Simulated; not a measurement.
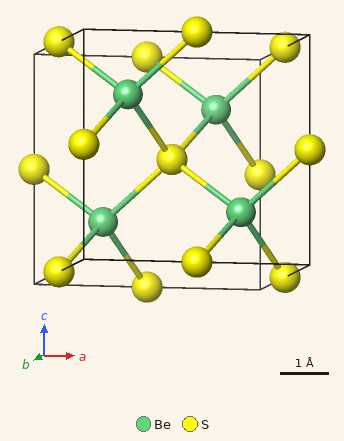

Phonons of crystalline BeS (a generated structure), at the zone centre. A ball-and-stick model of the conventional cell (4 times the calculation's cell), seen from a free direction. Lengths and directions refer to the drawn axes.

Theory: DFT PBE, scalar-relativistic, plane waves, PAW.

The input:
```yaml
crystal:
  lattice:
    - [0.0, 2.4380066589, 2.4380066589]
    - [2.4380066589, 0.0, 2.4380066589]
    - [2.4380066589, 2.4380066589, 0.0]
  atoms:
    - { symbol: Be, position: [0.25, 0.25, 0.25] }
    - { symbol: S, position: [0.5, 0.5, 0.5] }
basis:
  ecutwfc: 420
kpoints:
  mp_grid: { grid: [8, 8, 8] }
hamiltonian:
  xc: pbe
scf:
  occupations: { method: fixed }
output:
  eigenvalues: true
phonons:
  method: dfpt
  dielectric: true
  rigid_motions: translations
  eigenvectors: true
  qmesh: [4, 4, 4]
  temperatures: { t_max: 1000, t_step: 100 }
  qpath:
    path:
      - [[0.0, 0.0, 0.0], [-0.5, -0.5, 0.0], [-0.375, -0.375, 0.25]]
      - [[-0.375, 0.0, 0.375], [0.0, 0.0, 0.0], [0.0, 0.0, 0.5], [-0.5, -0.25, 0.25], [-0.5, -0.5, 0.0]]
    npoints: 8
```

Launched with:
```bash
dft run input.yaml --threads 1 --pin off --max-ram 2560MiB --backend cpu --events-out ev --progress --plain --runs-dir out
```

Frequencies are those without the non-analytic (LO–TO) term.

Question: List the optical modes.

Answer: The calculation's cell holds 2 atoms, so there are 3 optical modes, in 1 level. The optical modes span T₂. No level is unstable.

| level | symmetry | frequency (cm⁻¹) | activity |
| --- | --- | --- | --- |
| 1 | T₂ | 558 | infrared- and Raman-active |

The displacement patterns (one member of each degenerate set):

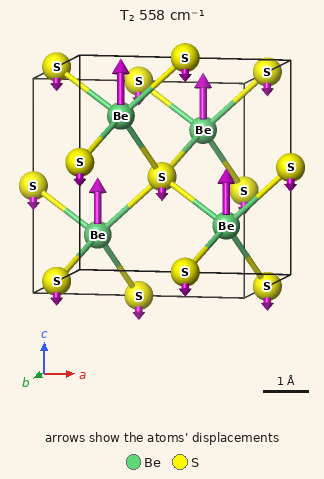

The PBE phonon run behind this took 2.6 min on one thread of Arm Neoverse N1, with a peak memory of 0.6 GiB. The host was shared, so the time is rough. The program was a development build.
